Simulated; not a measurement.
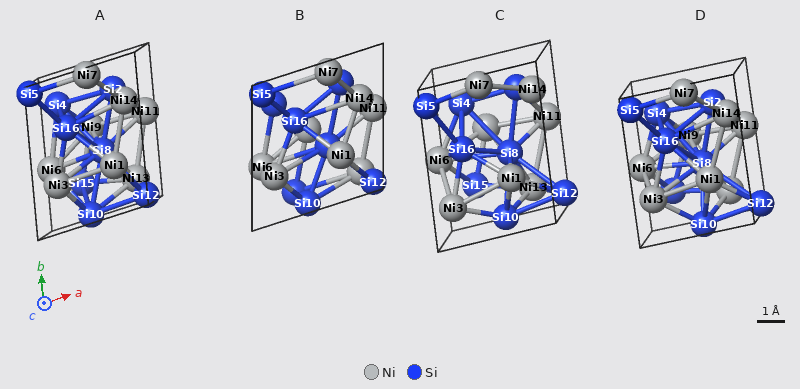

4 geometries from one relaxation of a crystal of SiNi (a generated structure, set up in P1) (coarse preliminary run), in shuffled order. Style: ball-and-stick. Shown: the cell of the calculation, reduced to other axes, along the c axis. Lengths and directions refer to the drawn axes.

Case: Ni and Si exchanged on 4 pairs of sites drawn at random in a supercell of the crystal.

Theory: DFT PBEsol, scalar-relativistic, plane waves, PAW. Set-up: plane-wave cutoff 420 eV; k-point mesh 3 × 3 × 3; occupations gaussian; smearing width 0.1 eV; no spin polarisation; cell and atoms relaxed; force threshold 0.04 eV/Å; at most 50 steps.

Question: Put them in the order of the run, from the start to the converged end.

Answer: B, A, D, C. They are steps 0, 4, 16, 31, at +252 meV per atom, +47.0 meV per atom, +29.6 meV per atom relative to the last. The atom that moves furthest relative to the cell is Ni14 (1.00 Å along [1 2 0]). Largest moves by element: Ni 1.00 Å, Si 0.83 Å. The volume changes by +4.6 %, with a 5.985 → 5.071 Å (−15.3 %), b 6.424 → 6.659 Å (+3.7 %), c 6.424 → 6.085 Å (−5.3 %), α 60.5° → 77.3°, β 62.2° → 73.9°, γ 62.2° → 76.5°. Near-neighbour distances that change, for instance: Ni3–Si12 3.849 → 2.248 Å, Ni1–Si10 3.817 → 2.360 Å, Si5–Ni14 3.781 → 2.373 Å, Ni3–Ni14 2.428 → 3.754 Å. New near contacts form: Ni1–Si10 (3.82 → 2.36 Å), Ni3–Si12 (3.85 → 2.25 Å), Si5–Ni14 (3.78 → 2.37 Å). Near contacts open: Ni1–Ni14 (2.35 → 3.64 Å), Ni3–Ni14 (2.43 → 3.75 Å), Ni7–Si12 (2.35 → 3.53 Å), Si4–Ni13 (2.33 → 3.44 Å). Bond angles that change, for instance: Ni7–Si10–Ni13 104.5° → 161.5°, Si5–Si12–Si15 105.4° → 152.3°, Si5–Si12–Ni14 98.8° → 55.5°. The space group stays P1 (No. 1). The energy falls by 252 meV per atom in 24 accepted moves (31 points after the start). Largest force component: 2.6 eV/Å at the start, 0.025 eV/Å at the end. The pressure goes from 8.17 to −0.01 GPa. The line search rejected the trial steps at points 5, 13, 17, 24 of the run, counted from 0. At 3 points the geometry stayed and the basis and grid were re-selected for the new cell (energy shift of 9.4 meV per atom at most each time).

Cost: the PBEsol cell relaxation behind this (16 atoms in its input) took 3.9 min (wall time) on 4 threads of Intel Xeon Platinum 8488C (Sapphire Rapids), with a peak memory of 0.89 GiB. The command was `dft run input.yaml --threads 4 --pin off --max-ram 9216MiB --backend cpu --events-out ev --progress --plain --runs-dir out`. The host was shared, and the program was a development build.
